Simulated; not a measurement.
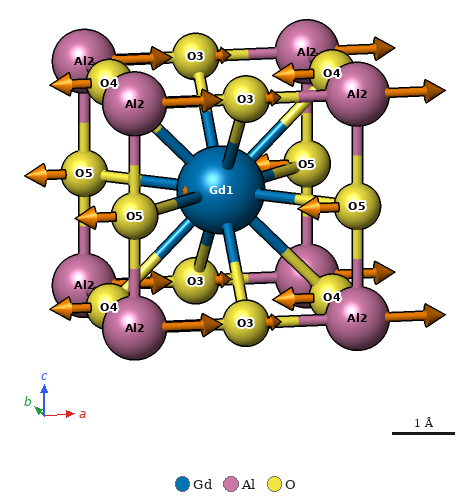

One vibrational mode of a crystal of GdAlO$_{3}$ (a generated structure) at the zone centre. The orange arrows give the relative displacements of the atoms. The picture is a ball-and-stick view of the cell of the calculation, seen slightly off an axis.

All numbers below come from DFT PBE, scalar-relativistic, plane waves, PAW. (plane-wave cutoff 420 eV; k-point mesh 8 × 8 × 8; occupations gaussian; smearing width 0.02 eV; collinear spin)

Frequencies are those without the non-analytic (LO–TO) term.

### What mode is this, and where does it lie in the spectrum?

This is the T₁u mode (triply degenerate; one member of the set is drawn) at 413 cm⁻¹, optical level 3 of 4, counted from below (1 lower level is imaginary, so the structure is unstable), infrared-active by symmetry. All motion is along a; the kinetic energy is shared as Al 63 %, O 36 %, Gd 1 %. Its infrared intensity is 43 (D/Å)²/amu for the set.

Timing: the PBE phonon run behind this took 8.7 min of wall time on one thread of Intel Xeon 6975P-C (Granite Rapids), with a peak memory of 1.7 GiB. The host was shared with other jobs. The program was a development build.
